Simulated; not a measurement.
Given this structure:

```
O Pd Co
1.0
     2.85983    0.04542   -0.05984
    -1.39058    2.37706    0.01118
    -0.37610   -0.13603   18.04024
O Pd Co
6 3 3
Direct
  0.68570 0.30447 0.22959
  0.35236 0.63781 0.56292
  0.01903 0.97114 0.89626
  0.96067 0.88908 0.11291
  0.62734 0.22241 0.44624
  0.29400 0.55575 0.77958
  0.00000 0.00000 0.00650
  0.66667 0.33333 0.33984
  0.33333 0.66667 0.67317
  0.30840 0.57020 0.16635
  0.97507 0.90353 0.49969
  0.64174 0.23686 0.83302
```

Q: Describe what this structure looks like.

A: The structure is one of CoPdO2. Apart from translations it has no symmetry (space group P1). It is a distorted form of a rhombohedral (trigonal R) structure, space group R-3m (No. 166) within 0.60 Å: delafossite (3R) type. Cell content 3 Co, 3 Pd, 6 O; Z = 3. The neighbours of O are three Co and one Pd (1.86 to 2.08 Å to Co, 1.94 to 2.00 Å to Pd). Pd is linked to two O at 1.94 to 2.00 Å. The neighbours of Co are six O in a distorted octahedral arrangement at 1.86 to 2.08 Å. Not all metal-metal contacts are counted. The bonds build a three-dimensional framework.

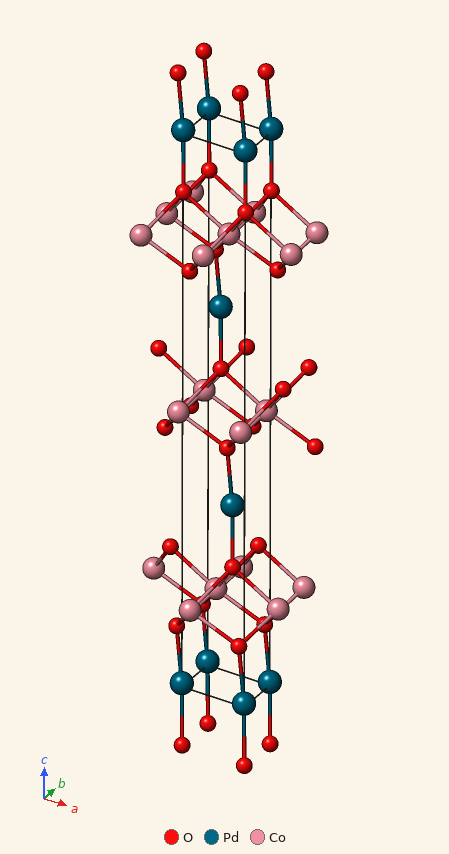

The image is a ball-and-stick drawing of a crystal, viewed slightly off an axis. The drawn cell (a repeat of the simulation cell) is outlined; an atom on or near a face, edge or corner is repeated at each equivalent position. The first bonded neighbours in the surrounding cells are also shown.

Origin: a known structure type with the cell strained and the atoms shaken on purpose; unrelaxed. The program was used for an electronic-structure calculation on it.

Cost: the run behind this (4 atoms in its input) took 4.7 min on one thread (processor not recorded). The program was a development build.
